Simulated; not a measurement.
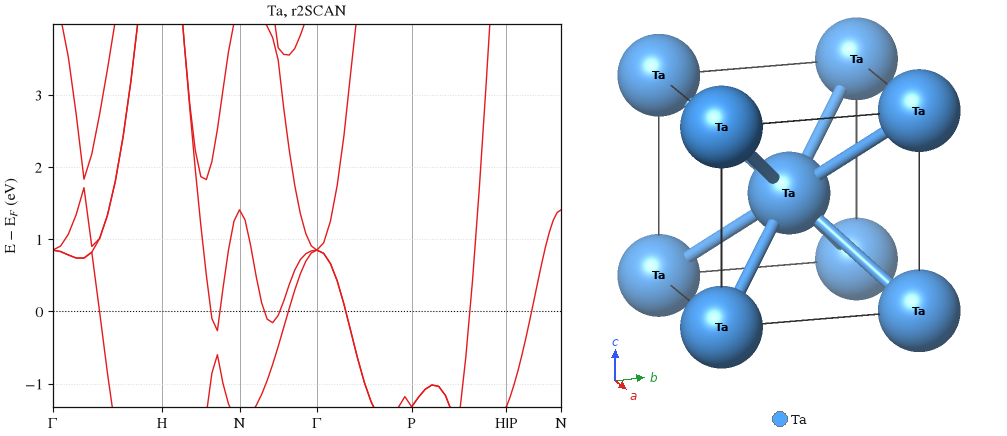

Band structure, beside the structure. Energies are counted from the Fermi level.

The input:

```
crystal:
  lattice:
    - [-1.6594999025, 1.6594999025, 1.6594999025]
    - [1.6594999025, -1.6594999025, 1.6594999025]
    - [1.6594999025, 1.6594999025, -1.6594999025]
  atoms:
    - { symbol: Ta, position: [0.0, 0.0, 0.0] }
basis:
  ecutwfc: 500
kpoints:
  mp_grid: { grid: [24, 24, 24] }
  band_path:
    path:
      - [[0.0, 0.0, 0.0], [0.5, -0.5, 0.5], [0.0, 0.0, 0.5], [0.0, 0.0, 0.0], [0.25, 0.25, 0.25], [0.5, -0.5, 0.5]]
      - [[0.25, 0.25, 0.25], [0.0, 0.0, 0.5]]
    npoints: 14
hamiltonian:
  xc: r2scan
scf:
  occupations: { method: gaussian, width: 0.1 }
  n_extra_bands: 6
output:
  forces: true
  stress: true
  eigenvalues: true
  populations: true
  dos: { projected: true, de: 0.02, nscf_kmesh: { grid: [29, 29, 29] } }
  bader: true
  write_density: true
  write_potential: true
  elf: true
  volumetric_format: npy
```

Command:
```bash
dft run input.yaml --threads 1 --pin off --max-ram 2560MiB --backend cpu --events-out ev --progress --plain --runs-dir out
```

Metal, semiconductor or insulator?

Answer. A metal: 2 bands cross the Fermi level along this path.

On which lines of the path do bands cross the Fermi level?

Answer. Bands cross the Fermi level on every line of the path.

Spin-orbit coupling is left out, which matters for Ta.

The r2SCAN single point behind this took 32 s of wall time on one thread of Arm Neoverse V2, with a peak memory of 0.43 GiB. The host was shared with other jobs. The program was a development build.
